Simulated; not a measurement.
ScRu₂

```cif
data_structure
_symmetry_space_group_name_H-M 'P 1'
_symmetry_Int_Tables_number 1
_cell_length_a 4.7919
_cell_length_b 3.0177
_cell_length_c 6.8129
_cell_angle_alpha 90.000
_cell_angle_beta 106.830
_cell_angle_gamma 90.000
_cell_volume 94.30
loop_
_atom_site_label
_atom_site_type_symbol
_atom_site_fract_x
_atom_site_fract_y
_atom_site_fract_z
_atom_site_occupancy
Sc1 Sc 0.00000 0.50000 0.00000 1
Sc2 Sc 0.50000 0.00000 0.00000 1
Ru1 Ru 0.10916 0.00000 0.34314 1
Ru2 Ru 0.60916 0.50000 0.34314 1
Ru3 Ru 0.39084 0.50000 0.65686 1
Ru4 Ru 0.89084 0.00000 0.65686 1
```

Space group C2/m; a structure generated by program, which may or may not match a known phase; changed on purpose from its base cell (the structure that the rattled cell fell into); computed without spin polarisation.

These are results of DFT PBE, scalar-relativistic, plane waves, PAW, not measurements.

**Predict the valence pseudo-density and electron localisation function between the atoms.**

Ru–Ru (2.64 Å): the density is about 0.43 e/Å³ at the midpoint; the ELF is about 0.30 at the midpoint.
Sc–Ru (2.70 Å): the density is about 0.3 e/Å³ at the midpoint; the ELF is about 0.25 at the midpoint (no localised pair shows between them).
Sc–Sc (2.83 Å): ρ at the midpoint is about 0.15 e/Å³; the ELF is about 0.10 at the midpoint: no localised pair shows between them.
Ru–Ru (2.83 Å): the density is about 0.31 e/Å³ at the midpoint; the ELF is about 0.30 at the midpoint.

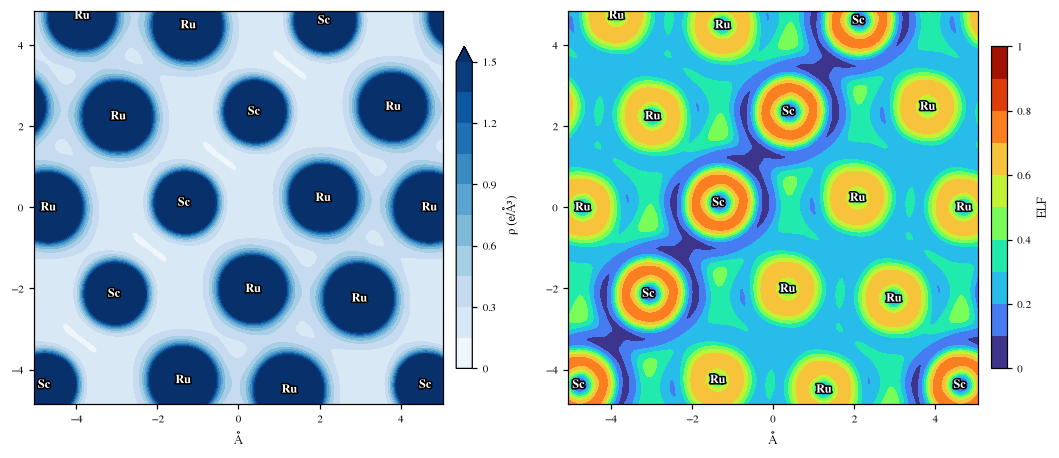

Computed valence pseudo-density and electron localisation function on the (111) plane of the conventional cell, in this order. 

The density is the valence pseudo-density of a PAW calculation; it isn't the true density close to the nuclei.

Cost: the PBE cell relaxation behind this (3 atoms in its input) needed 1.8 min of wall time on one thread of Intel Xeon Platinum 8488C (Sapphire Rapids), with a peak memory of 0.95 GiB. Launch command: `dft run input.yaml --threads 1 --pin off --max-ram 2560MiB --backend cpu --events-out ev --progress --plain --runs-dir out`. The host was shared, and the program was a development build.
